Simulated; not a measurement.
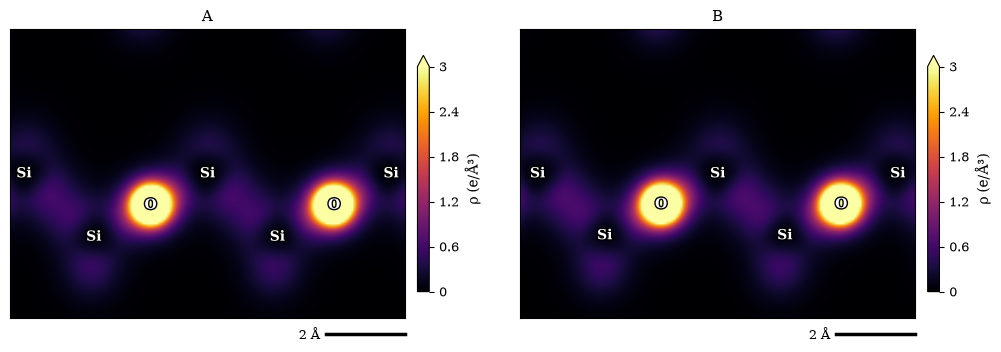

SiO. The valence pseudo-density of two cells that differ in size and shape, on the (110) plane of each (indices in the axes of the calculation cell), at one length scale and on one colour scale: A has 17.3 Å³ an atom and B 16.3.

Space group Imma; a generated structure, not necessarily the stable one.

Level of theory: DFT PBE, scalar-relativistic, plane waves, PAW.

The larger cell:

```xyz
4
Lattice="-2.0258 2.6745 3.2004 2.0258 -2.6745 3.2004 2.0258 2.6745 -3.2004" Properties=species:S:1:pos:R:3 pbc="T T T"
Si    0.0000    1.3372    2.2369
Si    2.0258    1.3372    0.9636
O     0.0000    0.0000    3.2004
O     2.0258    0.0000    0.0000
```

The smaller cell: a = 4.550 Å, b = 4.550 Å, c = 4.550 Å, α = 129.01°, β = 108.42°, γ = 93.12°.

What does the compression do to the bonding and the properties?

Answer. From the larger cell to the smaller, the shortest Si–Si contact goes from 2.39 to 2.32 Å, and the density at its midpoint from 0.61 to 0.68 e/Å³; Si–O goes from 1.65 to 1.63 Å; the pressure goes from 0.0 to 6 GPa.

Wall times with 4 atoms in the input: PBE fixed-volume relaxation, 86 s; PBE single point, 96 s. They ran on one thread of Arm Neoverse V2. The times give a sense of scale, and aren't a controlled comparison. The hosts were shared with other jobs. The program was a development build.
